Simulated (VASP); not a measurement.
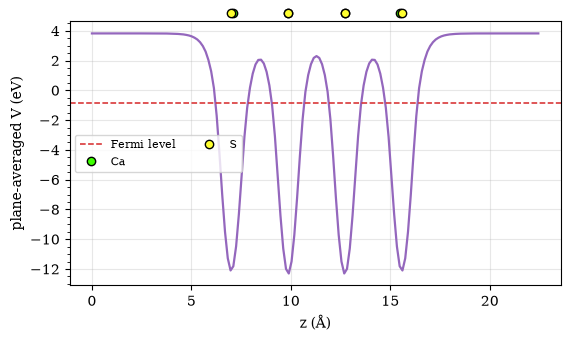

Figure. CaS (slab). Plane average of the electrostatic potential (local pseudopotential plus Hartree) felt by an electron across the slab. Circles mark the heights of the atoms.

The calculation used VASP 6.6.1, Kohn-Sham DFT of a periodic cell, PBE, VASP PAW PBE potentials, recommended.

Core electrons are frozen (PAW), and the valence fields are smoothed inside the atomic spheres.

Question: How far above the Fermi level of the calculation is the vacuum level?

Answer: 4.7 eV. The slab has a gap, so the Fermi level lies inside it and this isn't a work function in the metallic sense.

Question: How thick is the slab, and how wide the vacuum?

Answer: The outermost nuclei are 8.6 Å apart, in 4 atomic planes; the empty part of the cell is 13.9 Å wide.

Cost: the VASP run behind this took 2.6 min on 2 MPI ranks of Intel Xeon 6975P-C (Granite Rapids). The command was `mpirun -np 2 vasp_std > vasp.out`. The host was shared, so the time is rough.
